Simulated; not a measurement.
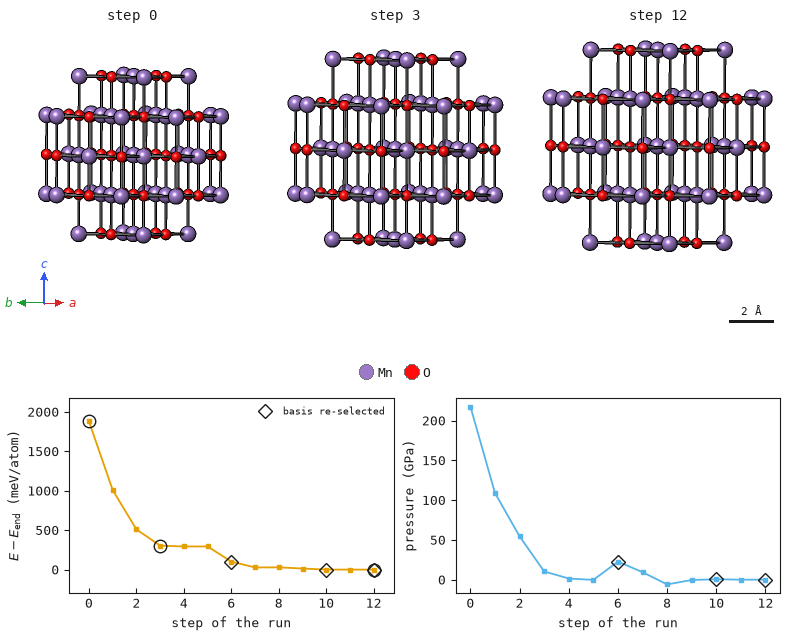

Frames of a relaxation of solid MnO (a generated structure, set up in R-3m) (coarse preliminary run), marked on the history of the run. Style: ball-and-stick. Shown: the conventional cell (4 times the calculation's cell), from a free direction. Lengths and directions refer to the drawn axes.

The calculation used DFT PBE, scalar-relativistic, plane waves, PAW. Set-up: plane-wave cutoff 420 eV; k-point mesh 12 × 12 × 12; occupations gaussian; smearing width 0.1 eV; collinear spin; cell and atoms relaxed; force threshold 0.04 eV/Å; at most 70 steps.

Q: What happens along the run?

A: No atom moves by more than 0.005 Å relative to the cell. The drawn cell changes as follows: a = b = c 3.632 → 4.440 Å (+22.2 %), α 89.7° → 90.0°, β 89.7° → 90.0°, γ 89.7° → 90.0°; the volume changes by +82.7 %. Some distances before and after: Mn–Mn 2.561 → 3.139 Å, Mn–O 1.816 → 2.220 Å. The space group (tolerance 0.01 Å) goes from R-3m (No. 166) to Fm-3m (No. 225). Over 9 accepted moves (12 points after the start) the energy falls by 1879 meV per atom. All forces vanish by symmetry, so only the cell relaxes. The pressure goes from 217.57 to 0.10 GPa. At 3 points the geometry stayed and the basis and grid were re-selected for the new cell (energy shift of 192 meV per atom at most each time). Cost: 88 s on 1 thread of Arm Neoverse V2, with other jobs on the host, peak memory 0.4 GiB. Energy changes below include the shifts from bases selected anew. From step 0 to 3: volume +49.7 %, energy −1575 meV per atom. From step 3 to 12: volume +22.0 %, energy −304 meV per atom.

```json
{"step": "0", "E − E(0), meV/atom": "0.00", "pressure, GPa": "217.57", "volume, Å³/atom": "5.991", "note": ""}
{"step": "1", "E − E(0), meV/atom": "-870.23", "pressure, GPa": "108.97", "volume, Å³/atom": "6.887", "note": ""}
{"step": "2", "E − E(0), meV/atom": "-1368.51", "pressure, GPa": "54.54", "volume, Å³/atom": "7.883", "note": ""}
{"step": "3", "E − E(0), meV/atom": "-1575.35", "pressure, GPa": "10.48", "volume, Å³/atom": "8.967", "note": ""}
{"step": "4", "E − E(0), meV/atom": "-1585.48", "pressure, GPa": "1.58", "volume, Å³/atom": "9.270", "note": ""}
{"step": "5", "E − E(0), meV/atom": "-1585.52", "pressure, GPa": "-0.16", "volume, Å³/atom": "9.329", "note": ""}
{"step": "6", "E − E(0), meV/atom": "-1777.77", "pressure, GPa": "22.79", "volume, Å³/atom": "9.329", "note": "same geometry, new basis"}
{"step": "7", "E − E(0), meV/atom": "-1851.59", "pressure, GPa": "9.54", "volume, Å³/atom": "10.120", "note": ""}
{"step": "8", "E − E(0), meV/atom": "-1850.33", "pressure, GPa": "-5.87", "volume, Å³/atom": "11.410", "note": ""}
{"step": "9", "E − E(0), meV/atom": "-1865.21", "pressure, GPa": "-0.28", "volume, Å³/atom": "10.882", "note": ""}
{"step": "10", "E − E(0), meV/atom": "-1879.04", "pressure, GPa": "0.68", "volume, Å³/atom": "10.882", "note": "same geometry, new basis"}
{"step": "11", "E − E(0), meV/atom": "-1878.95", "pressure, GPa": "0.09", "volume, Å³/atom": "10.942", "note": ""}
{"step": "12", "E − E(0), meV/atom": "-1879.17", "pressure, GPa": "0.10", "volume, Å³/atom": "10.942", "note": "same geometry, new basis"}
```
